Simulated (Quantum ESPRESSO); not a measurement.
# RuAl(110): a series in the number of layers, part 4 of 7

Aim: how the results for RuAl(110) change with the number of layers.

Quantum ESPRESSO 7.5; plane-wave DFT, PBE, GBRV ultrasoft pseudopotentials.

So far. Step 2 (Variable-cell relaxation of the reference):  The last row is no step: it is a fresh SCF in the final cell with a new plane-wave basis, -0 meV from the row before. Step 4 (Relaxation with pw.x, 3 layers): The relaxation lowers the energy by 2 meV an atom.

The structure was built from a prototype and need not be the compound's stable phase.

## Step 5: Self-consistent run, 3 layers

A run under open boundaries on these atoms gives the vacuum levels.

m0.esm.in

```
&control
  prefix = 'm0.esm'
  outdir = './out'
  pseudo_dir = './pseudo'
  calculation = 'scf'
  tprnfor = .true.
/
&system
  ibrav = 0
  nat = 6
  ntyp = 2
  ecutwfc = 40
  ecutrho = 200
  occupations = 'smearing'
  smearing = 'mv'
  degauss = 0.02
  assume_isolated = 'esm'
  esm_bc = 'bc1'
/
&electrons
  conv_thr = 1e-08
  mixing_beta = 0.25
  electron_maxstep = 160
  mixing_mode = 'local-TF'
  mixing_ndim = 12
/
ATOMIC_SPECIES
  Ru  101.0700  ru_pbe_v1.2.uspp.F.UPF
  Al  26.9815  al_pbe_v1.uspp.F.UPF
CELL_PARAMETERS angstrom
  3.00399312500000 0.00000000000000 0.00000000000000
  0.00000000000000 4.24681442200000 0.00000000000000
  0.00000000000000 0.00000000000000 20.31611891022490
ATOMIC_POSITIONS crystal
  Ru  0.000000000000 0.000000000000 -0.102616817100
  Al  0.500000000000 0.500000000000 -0.103503497300
  Ru  0.000000000000 0.500000000000 0.000000000000
  Al  0.500000000000 0.000000000000 0.000000000000
  Ru  0.000000000000 0.000000000000 0.102616817100
  Al  0.500000000000 0.500000000000 0.103503497300
K_POINTS automatic
  12 8 1 0 0 0
```

Started as:

```sh
$ OMP_NUM_THREADS=1 mpirun -n 8 pw.x -nk 4 -in m0.esm.in > m0.esm.out
```

Output:

```text
[banner, memory and clock lines left out]
Program PWSCF v.7.5 starts
[citation notice left out]

[...]
Message from routine setup:
[...]
bravais-lattice index     =            0
     lattice parameter (alat)  =       5.6767  a.u.
     unit-cell volume          =    1749.0393 (a.u.)^3
     number of atoms/cell      =            6
     number of atomic types    =            2
     number of electrons       =        57.00
     number of Kohn-Sham states=           35
     kinetic-energy cutoff     =      40.0000  Ry
     charge density cutoff     =     200.0000  Ry
     scf convergence threshold =      1.0E-08
     mixing beta               =       0.2500
     number of iterations used =           12  local-TF  mixing
     Exchange-correlation= SLA  PW   PBE  PBE
                           (   1   4   3   4   0   0   0)

     Effective Screening Medium Method
     Boundary Conditions: Vacuum-Slab-Vacuum
     total charge in unit cell        =   0.0000
     grid points for fit at edges     =        4

[...]
PseudoPot. # 1 for Ru read from file:
     ./pseudo/ru_pbe_v1.2.uspp.F.UPF
     Pseudo is Ultrasoft + core correction, Zval = 16.0
     Generated by new atomic code, or converted to UPF format
     Using radial grid of  967 points,  6 beta functions with:
                l(1) =   0
                l(2) =   0
                l(3) =   1
                l(4) =   1
                l(5) =   2
                l(6) =   2
     Q(r) pseudized with  8 coefficients,  rinner =    1.300   1.300   1.300
                                                       1.300   1.300

     PseudoPot. # 2 for Al read from file:
     ./pseudo/al_pbe_v1.uspp.F.UPF
     Pseudo is Ultrasoft + core correction, Zval =  3.0
     Generated by new atomic code, or converted to UPF format
     Using radial grid of  893 points,  3 beta functions with:
                l(1) =   0
                l(2) =   1
                l(3) =   2
     Q(r) pseudized with  8 coefficients,  rinner =    0.900   0.900   0.900
                                                       0.900   0.900

     atomic species   valence    mass     pseudopotential
     Ru               16.00   101.07000     Ru( 1.00)
     Al                3.00    26.98150     Al( 1.00)

      8 Sym. Ops., with inversion, found

[...]
number of k points=    35  Marzari-Vanderbilt smearing, width (Ry)=  0.0200
[...]
Dense  grid:    83477 G-vectors     FFT dimensions: (  25,  40, 180)

     Smooth grid:    59797 G-vectors     FFT dimensions: (  24,  36, 160)

     Initial potential from superposition of free atoms

     starting charge      53.9926, renormalised to      57.0000

     negative rho (up, down):  2.367E-01 0.000E+00
     Starting wfcs are   51 randomized atomic wfcs

     per-process dynamical memory:    55.6 Mb

     Self-consistent Calculation

     iteration #  1     ecut=    40.00 Ry     beta= 0.25
     Davidson diagonalization with overlap
     ethr =  1.00E-02,  avg # of iterations =  4.9

     negative rho (up, down):  2.305E-01 0.000E+00

     total energy              =    -603.29144314 Ry
     estimated scf accuracy    <       6.57836401 Ry

     iteration #  2     ecut=    40.00 Ry     beta= 0.25
[...]
negative rho (up, down):  2.367E-01 0.000E+00

[...]
total energy              =    -601.17173863 Ry
     estimated scf accuracy    <       4.11687626 Ry

     iteration #  3     ecut=    40.00 Ry     beta= 0.25
[...]
negative rho (up, down):  2.306E-01 0.000E+00

[...]
total energy              =    -602.43799718 Ry
     estimated scf accuracy    <       1.45111979 Ry

     iteration #  4     ecut=    40.00 Ry     beta= 0.25
[...]
negative rho (up, down):  2.322E-01 0.000E+00

[...]
total energy              =    -602.82376320 Ry
     estimated scf accuracy    <       0.07872097 Ry

     iteration #  5     ecut=    40.00 Ry     beta= 0.25
[...]
negative rho (up, down):  2.344E-01 0.000E+00

[...]
total energy              =    -603.01781387 Ry
     estimated scf accuracy    <       0.19720058 Ry

     iteration #  6     ecut=    40.00 Ry     beta= 0.25
[...]
negative rho (up, down):  2.365E-01 0.000E+00

[...]
total energy              =    -602.88183089 Ry
     estimated scf accuracy    <       0.40175517 Ry

[...]
iteration # 23     ecut=    40.00 Ry     beta= 0.25
[...]
negative rho (up, down):  2.305E-01 0.000E+00

[...]
total energy              =    -602.91712201 Ry
     estimated scf accuracy    <       0.00000053 Ry

     iteration # 24     ecut=    40.00 Ry     beta= 0.25
[...]
negative rho (up, down):  2.305E-01 0.000E+00

[...]
total energy              =    -602.91711905 Ry
     estimated scf accuracy    <       0.00000013 Ry

     iteration # 25     ecut=    40.00 Ry     beta= 0.25
[...]
negative rho (up, down):  2.305E-01 0.000E+00

[...]
total energy              =    -602.91712114 Ry
     estimated scf accuracy    <       0.00000011 Ry

     iteration # 26     ecut=    40.00 Ry     beta= 0.25
[...]
negative rho (up, down):  2.305E-01 0.000E+00

[...]
End of self-consistent calculation

          k = 0.0000 0.0000 0.0000 (  7411 PWs)   bands (ev):

   -76.6486 -76.4594 -76.4587 -46.7433 -46.7111 -46.5741 -46.5066 -46.4825
   -46.4584 -46.4413 -46.4192 -46.4182 -13.6552 -11.7717 -10.5604  -8.2210
    -7.9627  -7.6694  -7.6572  -7.0165  -6.0173  -5.8295  -5.7370  -5.7210
    -5.2959  -5.0810  -5.0330  -4.8852  -4.7827  -4.6803  -4.5645  -4.3841
    -1.6915  -0.5007  -0.1809

          k = 0.0000 0.0884 0.0000 (  7450 PWs)   bands (ev):

   -76.6485 -76.4594 -76.4588 -46.7456 -46.7120 -46.5739 -46.5033 -46.4881
   -46.4525 -46.4434 -46.4192 -46.4183 -13.5105 -11.6322 -10.4623  -8.3919
    -8.0965  -7.7998  -7.5841  -6.9525  -6.0969  -5.8399  -5.7923  -5.7818
    -5.5666  -5.0738  -5.0499  -4.9932  -4.6242  -4.5472  -4.5028  -4.4886
    -2.1114  -0.5368  -0.3169

[...]
the Fermi energy is    -4.7201 ev

!    total energy              =    -602.91712164 Ry
     estimated scf accuracy    <          8.9E-09 Ry
     smearing contrib. (-TS)   =       0.00430552 Ry
     internal energy E=F+TS    =    -602.92142715 Ry

     The total energy is F=E-TS. E is the sum of the following terms:
     one-electron contribution =    3210.19034721 Ry
     hartree contribution      =   -1616.96573358 Ry
     xc contribution           =     -90.84381213 Ry
     ewald contribution        =   -2105.30222865 Ry

     convergence has been achieved in  26 iterations

     negative rho (up, down):  2.305E-01 0.000E+00

     Forces acting on atoms (cartesian axes, Ry/au):

     atom    1 type  1   force =     0.00000000    0.00000000   -0.00031649
     atom    2 type  2   force =     0.00000000    0.00000000    0.00075602
     atom    3 type  1   force =     0.00000000    0.00000000    0.00000000
     atom    4 type  2   force =     0.00000000    0.00000000    0.00000000
     atom    5 type  1   force =     0.00000000    0.00000000    0.00031649
     atom    6 type  2   force =     0.00000000    0.00000000   -0.00075602

     Total force =     0.001159     Total SCF correction =     0.000556
     SCF correction compared to forces is large: reduce conv_thr to get better values

[...]
```

Wall time 65 s (8 MPI ranks of Arm Neoverse V2, shared host); peak memory 0.96 GiB.

Read from the output:

- Fermi energy: -4.720 eV
- vacuum line at the lower end of the cell, over the Fermi level: 4.720 eV
- vacuum line at the upper end of the cell, over the Fermi level: 4.720 eV

Electrostatic potential energy of an electron; zero at the Fermi level. The potential energy, planar mean by z:

```tsv
z (Å)	potential energy, planar mean (eV)
-10	4.72
-8	4.72
-6	4.72
-4	4.25
-2	-29.9
0	-31.3
2	-29.9
4	4.25
6	4.72
8	4.72
10	4.72
```

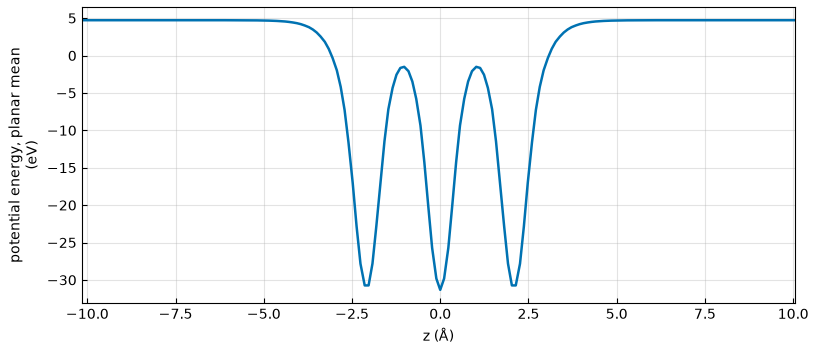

Potential energy, planar mean against z.

The vacuum levels are read from the outermost 0.7 Å of the cell on either side.

Inside the slab this potential holds the local part of the pseudopotentials, which can be repulsive at the nuclei; only its value in the vacuum has a meaning of its own.

## Step 6: Relaxation with pw.x, 4 layers

System of this step: RuAl(110), 4 layers. The cell holds 8 atoms: 4 Ru and 4 Al. Its edges and angles: a = 3.004 Å, b = 4.247 Å, c = 22.440 Å, α = 90.0°, β = 90.0°, γ = 90.0°. It derives from RuAl. Vacuum lies along c.

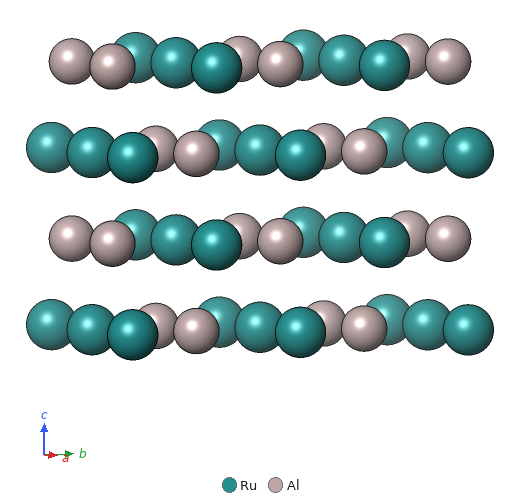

The cell of this step (ruthenium teal, aluminium light grey). 2×2×1 cells are drawn. Some periodic images of atoms are drawn too.

m1.relax.in

```
&control
  prefix = 'm1.relax'
  outdir = './out'
  pseudo_dir = './pseudo'
  nstep = 40
  forc_conv_thr = 0.001
  calculation = 'relax'
/
&system
  ibrav = 0
  nat = 8
  ntyp = 2
  ecutwfc = 40
  ecutrho = 200
  occupations = 'smearing'
  smearing = 'mv'
  degauss = 0.02
/
&electrons
  conv_thr = 1e-08
  mixing_beta = 0.4
  electron_maxstep = 120
  mixing_mode = 'local-TF'
/
&ions
/
ATOMIC_SPECIES
  Ru  101.0700  ru_pbe_v1.2.uspp.F.UPF
  Al  26.9815  al_pbe_v1.uspp.F.UPF
CELL_PARAMETERS angstrom
  3.00399312500000 0.00000000000000 0.00000000000000
  0.00000000000000 4.24681442200000 0.00000000000000
  0.00000000000000 0.00000000000000 22.43952612122490
ATOMIC_POSITIONS crystal
  Ru  0.000000000000 0.000000000000 0.358058017835
  Al  0.500000000000 0.500000000000 0.358058017835
  Ru  0.000000000000 0.500000000000 0.452686005945
  Al  0.500000000000 0.000000000000 0.452686005945
  Ru  0.000000000000 0.000000000000 0.547313994055
  Al  0.500000000000 0.500000000000 0.547313994055
  Ru  0.000000000000 0.500000000000 0.641941982165
  Al  0.500000000000 0.000000000000 0.641941982165
K_POINTS automatic
  12 8 1 0 0 0
```

Started as:

```sh
$ OMP_NUM_THREADS=1 mpirun -n 8 pw.x -nk 4 -in m1.relax.in > m1.relax.out
```

Output:

```text
[banner, memory and clock lines left out]
Program PWSCF v.7.5 starts
[...]
Message from routine setup:
[...]
number of electrons       =        76.00
     number of Kohn-Sham states=           46
     kinetic-energy cutoff     =      40.0000  Ry
     charge density cutoff     =     200.0000  Ry
[...]
number of k points=    35  Marzari-Vanderbilt smearing, width (Ry)=  0.0200
[...]
Dense  grid:    92227 G-vectors     FFT dimensions: (  25,  40, 192)
[...]
negative rho (up, down):  3.116E-01 0.000E+00
     Starting wfcs are   68 randomized atomic wfcs
[...]
negative rho (up, down):  2.980E-01 0.000E+00
[...]
estimated scf accuracy    <       9.65929467 Ry
[...]
negative rho (up, down):  2.925E-01 0.000E+00
[...]
estimated scf accuracy    <       2.45842945 Ry
[...]
negative rho (up, down):  2.951E-01 0.000E+00
[...]
estimated scf accuracy    <       0.26137461 Ry
[...]
negative rho (up, down):  3.040E-01 0.000E+00
[...]
estimated scf accuracy    <       0.09675105 Ry
[...]
negative rho (up, down):  3.041E-01 0.000E+00
[...]
estimated scf accuracy    <       0.03514767 Ry
[...]
negative rho (up, down):  3.049E-01 0.000E+00
[...]
estimated scf accuracy    <       0.00133749 Ry
[...]
negative rho (up, down):  3.045E-01 0.000E+00
[...]
estimated scf accuracy    <       0.00142218 Ry
[...]
negative rho (up, down):  3.034E-01 0.000E+00
[...]
estimated scf accuracy    <       0.00046905 Ry
[...]
negative rho (up, down):  3.029E-01 0.000E+00
[...]
estimated scf accuracy    <       0.00034373 Ry
[...]
negative rho (up, down):  3.028E-01 0.000E+00
[...]
estimated scf accuracy    <       0.00019531 Ry
[...]
negative rho (up, down):  3.036E-01 0.000E+00
[...]
estimated scf accuracy    <       0.00010049 Ry
[...]
negative rho (up, down):  3.036E-01 0.000E+00
[...]
estimated scf accuracy    <       0.00000619 Ry
[...]
negative rho (up, down):  3.035E-01 0.000E+00
[...]
estimated scf accuracy    <       0.00000327 Ry
[...]
negative rho (up, down):  3.035E-01 0.000E+00
[...]
estimated scf accuracy    <       0.00000006 Ry
[...]
negative rho (up, down):  3.035E-01 0.000E+00
[...]
estimated scf accuracy    <       0.00000002 Ry
[...]
negative rho (up, down):  3.035E-01 0.000E+00
[...]
the Fermi energy is     3.2283 ev
!    total energy              =    -803.97598087 Ry
     estimated scf accuracy    <          1.1E-09 Ry
     smearing contrib. (-TS)   =       0.00438156 Ry
     internal energy E=F+TS    =    -803.98036243 Ry
[...]
one-electron contribution =   -4733.90257443 Ry
     hartree contribution      =    2373.28080787 Ry
     xc contribution           =    -121.21609522 Ry
     ewald contribution        =    1677.85749934 Ry
     convergence has been achieved in  16 iterations
     negative rho (up, down):  3.035E-01 0.000E+00
[...]
Total force =     0.010191     Total SCF correction =     0.000037
[...]
negative rho (up, down):  3.046E-01 0.000E+00
[...]
negative rho (up, down):  3.046E-01 0.000E+00
[...]
estimated scf accuracy    <       0.00225681 Ry
[...]
negative rho (up, down):  3.046E-01 0.000E+00
[...]
estimated scf accuracy    <       0.00018642 Ry
[...]
negative rho (up, down):  3.046E-01 0.000E+00
[...]
estimated scf accuracy    <       0.00019837 Ry
[...]
negative rho (up, down):  3.046E-01 0.000E+00
[...]
estimated scf accuracy    <       0.00000490 Ry
[...]
negative rho (up, down):  3.046E-01 0.000E+00
[...]
estimated scf accuracy    <       0.00000197 Ry
[...]
negative rho (up, down):  3.046E-01 0.000E+00
[...]
estimated scf accuracy    <       0.00000109 Ry
[...]
negative rho (up, down):  3.046E-01 0.000E+00
[...]
estimated scf accuracy    <       0.00000024 Ry
[...]
negative rho (up, down):  3.047E-01 0.000E+00
[...]
estimated scf accuracy    <       0.00000024 Ry
[...]
negative rho (up, down):  3.047E-01 0.000E+00
[...]
estimated scf accuracy    <       0.00000001 Ry
[...]
negative rho (up, down):  3.047E-01 0.000E+00
[...]
the Fermi energy is     3.2287 ev
!    total energy              =    -803.97607794 Ry
     estimated scf accuracy    <          1.6E-09 Ry
     smearing contrib. (-TS)   =       0.00435156 Ry
     internal energy E=F+TS    =    -803.98042950 Ry
[...]
one-electron contribution =   -4738.33459698 Ry
     hartree contribution      =    2375.49639222 Ry
     xc contribution           =    -121.21884381 Ry
     ewald contribution        =    1680.07661907 Ry
     convergence has been achieved in  10 iterations
     negative rho (up, down):  3.047E-01 0.000E+00
[...]
Total force =     0.008909     Total SCF correction =     0.000106
[...]
WARNING: bfgs curvature condition failed, Theta= 0.920
[...]
negative rho (up, down):  3.056E-01 0.000E+00
[...]
negative rho (up, down):  3.056E-01 0.000E+00
[...]
estimated scf accuracy    <       0.00245840 Ry
[...]
negative rho (up, down):  3.056E-01 0.000E+00
[...]
estimated scf accuracy    <       0.00020990 Ry
[...]
negative rho (up, down):  3.056E-01 0.000E+00
[...]
estimated scf accuracy    <       0.00022096 Ry
[...]
negative rho (up, down):  3.056E-01 0.000E+00
[...]
estimated scf accuracy    <       0.00000604 Ry
[...]
negative rho (up, down):  3.056E-01 0.000E+00
[...]
estimated scf accuracy    <       0.00000211 Ry
[...]
negative rho (up, down):  3.056E-01 0.000E+00
[...]
estimated scf accuracy    <       0.00000096 Ry
[...]
negative rho (up, down):  3.056E-01 0.000E+00
[...]
estimated scf accuracy    <       0.00000020 Ry
[...]
negative rho (up, down):  3.057E-01 0.000E+00
[...]
estimated scf accuracy    <       0.00000016 Ry
[...]
negative rho (up, down):  3.057E-01 0.000E+00
[...]
estimated scf accuracy    <          7.6E-09 Ry
[...]
negative rho (up, down):  3.057E-01 0.000E+00
[...]
estimated scf accuracy    <          3.1E-09 Ry
[...]
negative rho (up, down):  3.057E-01 0.000E+00
[...]
estimated scf accuracy    <          3.6E-10 Ry
[...]
negative rho (up, down):  3.057E-01 0.000E+00
[...]
estimated scf accuracy    <          2.8E-10 Ry
[...]
negative rho (up, down):  3.057E-01 0.000E+00
[...]
the Fermi energy is     3.2292 ev
!    total energy              =    -803.97616693 Ry
     estimated scf accuracy    <          1.5E-11 Ry
     smearing contrib. (-TS)   =       0.00431795 Ry
     internal energy E=F+TS    =    -803.98048488 Ry
[...]
one-electron contribution =   -4743.11552730 Ry
     hartree contribution      =    2377.88772032 Ry
     xc contribution           =    -121.22217745 Ry
     ewald contribution        =    1682.46949955 Ry
     convergence has been achieved in  13 iterations
     negative rho (up, down):  3.057E-01 0.000E+00
[...]
Total force =     0.007653     Total SCF correction =     0.000019
[...]
negative rho (up, down):  3.065E-01 0.000E+00
[...]
negative rho (up, down):  3.065E-01 0.000E+00
[...]
estimated scf accuracy    <       0.00514345 Ry
[...]
negative rho (up, down):  3.065E-01 0.000E+00
[...]
estimated scf accuracy    <       0.00043652 Ry
[...]
negative rho (up, down):  3.065E-01 0.000E+00
[...]
estimated scf accuracy    <       0.00043025 Ry
[...]
negative rho (up, down):  3.065E-01 0.000E+00
[...]
estimated scf accuracy    <       0.00000955 Ry
[...]
negative rho (up, down):  3.065E-01 0.000E+00
[...]
estimated scf accuracy    <       0.00000443 Ry
[...]
negative rho (up, down):  3.065E-01 0.000E+00
[...]
estimated scf accuracy    <       0.00000180 Ry
[...]
negative rho (up, down):  3.065E-01 0.000E+00
[...]
estimated scf accuracy    <       0.00000055 Ry
[...]
negative rho (up, down):  3.065E-01 0.000E+00
[...]
estimated scf accuracy    <       0.00000029 Ry
[...]
negative rho (up, down):  3.066E-01 0.000E+00
[...]
estimated scf accuracy    <       0.00000002 Ry
[...]
negative rho (up, down):  3.066E-01 0.000E+00
[...]
estimated scf accuracy    <       0.00000002 Ry
[...]
negative rho (up, down):  3.066E-01 0.000E+00
[...]
estimated scf accuracy    <          1.1E-09 Ry
[...]
negative rho (up, down):  3.066E-01 0.000E+00
[...]
the Fermi energy is     3.2299 ev
!    total energy              =    -803.97627394 Ry
     estimated scf accuracy    <          3.9E-11 Ry
     smearing contrib. (-TS)   =       0.00426642 Ry
     internal energy E=F+TS    =    -803.98054036 Ry
[...]
one-electron contribution =   -4750.17049110 Ry
     hartree contribution      =    2381.41559543 Ry
     xc contribution           =    -121.22733525 Ry
     ewald contribution        =    1686.00169057 Ry
     convergence has been achieved in  12 iterations
     negative rho (up, down):  3.066E-01 0.000E+00
[...]
Total force =     0.006027     Total SCF correction =     0.000010
[...]
negative rho (up, down):  3.090E-01 0.000E+00
[...]
negative rho (up, down):  3.090E-01 0.000E+00
[...]
estimated scf accuracy    <       0.01079023 Ry
[...]
negative rho (up, down):  3.089E-01 0.000E+00
[...]
estimated scf accuracy    <       0.00092592 Ry
[...]
negative rho (up, down):  3.089E-01 0.000E+00
[...]
estimated scf accuracy    <       0.00097264 Ry
[...]
negative rho (up, down):  3.089E-01 0.000E+00
[...]
estimated scf accuracy    <       0.00002054 Ry
[...]
negative rho (up, down):  3.089E-01 0.000E+00
[...]
estimated scf accuracy    <       0.00000988 Ry
[...]
negative rho (up, down):  3.089E-01 0.000E+00
[...]
estimated scf accuracy    <       0.00000397 Ry
[...]
negative rho (up, down):  3.090E-01 0.000E+00
[...]
estimated scf accuracy    <       0.00000127 Ry
[...]
negative rho (up, down):  3.090E-01 0.000E+00
[...]
estimated scf accuracy    <       0.00000072 Ry
[...]
negative rho (up, down):  3.091E-01 0.000E+00
[...]
estimated scf accuracy    <       0.00000005 Ry
[...]
negative rho (up, down):  3.091E-01 0.000E+00
[...]
estimated scf accuracy    <       0.00000004 Ry
[...]
negative rho (up, down):  3.091E-01 0.000E+00
[...]
estimated scf accuracy    <          2.7E-09 Ry
[...]
negative rho (up, down):  3.091E-01 0.000E+00
[...]
estimated scf accuracy    <          1.8E-10 Ry
[...]
negative rho (up, down):  3.091E-01 0.000E+00
[...]
```

It took 4.7 min on 8 MPI ranks; peak memory 1.1 GiB.

Step by step:

```tsv
step	energy less that of the first step (eV)	largest force (eV/Å)
1	0.0000	0.1461
2	-0.0013	0.1334
3	-0.0025	0.1181
4	-0.0040	0.0939
5	-0.0055	0.0569
6	-0.0065	0.0398
7	-0.0066	0.0326
8	-0.0067	0.0210
```

The atoms that moved most (Å):

```tsv
atom	dx	dy	dz	length
Ru1	0.000	0.000	0.031	0.031
Ru7	0.000	0.000	-0.031	0.031
Al6	0.000	0.000	-0.012	0.012
Al4	0.000	0.000	0.012	0.012
Al8	0.000	0.000	-0.012	0.012
Al2	0.000	0.000	0.012	0.012
Ru3	0.000	0.000	0.012	0.012
Ru5	0.000	0.000	-0.012	0.012
```

Read from the output:

```
free energy  : -10938.6572 eV
Fermi energy : 3.233 eV
```

(Part 4 of 7 ends here.)

[Logs are printed without paths, hosts, clocks, repeated set-up lines and the standing remarks that a program may print on its own settings, such as how far it seeks lower states.]

[Hosts, paths, dates, database ids (printed as entryN), source tags and the programs' standing remarks are cut or masked in the printed files.]

[Maps of the electrostatic potential energy from the unnamed code leave out the sawtooth potential of an applied field or a dipole correction, so their vacuum need not be flat; planar profiles and work functions include it.]
